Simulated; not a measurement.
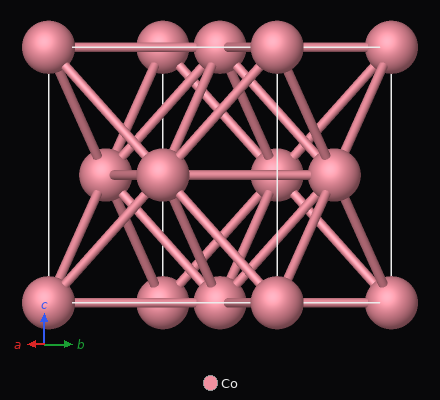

Co (Fm-3m, No. 225): the geometry given to an electronic-structure calculation, possibly off equilibrium; the starting structure was generated, so it need not be a known form of this composition.

Space group Fm-3m (No. 225). a = 3.478 Å, b = 3.478 Å, c = 3.478 Å, α = 90.00°, β = 90.00°, γ = 90.00°
```tsv
atom	site	symmetry	x	y	z
Co	4a	m-3m	0.0000	0.0000	0.0000
```

> What will a Z-contrast image along [210] show? Simulation: incoherent imaging, intensity Z^1.8 per atom, probe width 0.50 Å, thin sample. Shot noise was added.

The columns repeat on a rectangular net of 0.78 × 1.74 Å (plane group p2mm). All columns are alike (Co). The shortest distance between visible columns is 0.78 Å in projection. Along the beam the structure repeats every 7.78 Å.

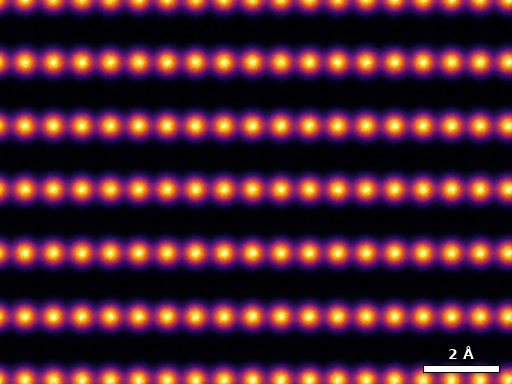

The simulated image.

Run time: the calculation behind this needed 2.2 s on 2 threads of Intel Xeon Platinum 8488C (Sapphire Rapids). The host was shared, so the time is rough. The program was a development build.
